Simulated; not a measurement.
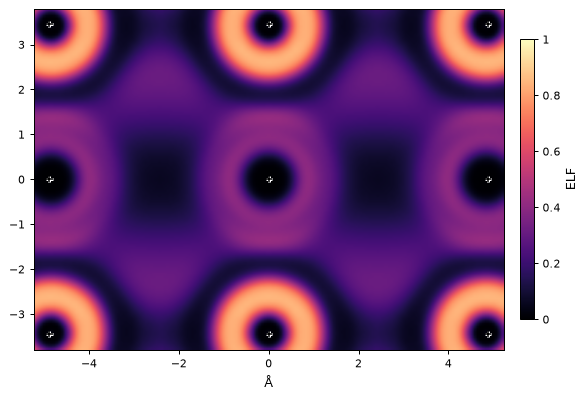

The electron localisation function on a plane through atoms (crosses mark nuclei in the plane).

All numbers below come from an electronic-structure code, DFT, PAW plane waves, r2SCAN.

Candidates:
A. LaPb₃, a = 4.88 Å, b = 4.88 Å, c = 4.88 Å, α = 90.00°, β = 90.00°, γ = 90.00°. Space group Pm-3m; built by placing these elements on a known structure type; computed pressure about 2 GPa in this cell; computed without spin polarisation.
B. LaFeO₃, a = 5.46 Å, b = 3.86 Å, c = 5.46 Å, α = 90.00°, β = 90.00°, γ = 90.00°. Space group Pm-3m; built by placing these elements on a known structure type; computed pressure about 3 GPa in this cell; not the lowest SCF solution found, which lies 16 meV/atom lower; spin-polarised.

### Which candidate gave the map?

Candidate A: LaPb₃ on the (101) plane of the conventional cell, which holds Pb and La. La–Pb (3.45 Å): the ELF is about 0.20 at the midpoint (no shared electron pair shows on this line).

Cost: of two timed runs behind this (inputs of 4 to 10 atoms), the shorter needed 18 s of wall time and the longer 51 s, on 1 to 2 threads (processor not recorded). The program was a development build.
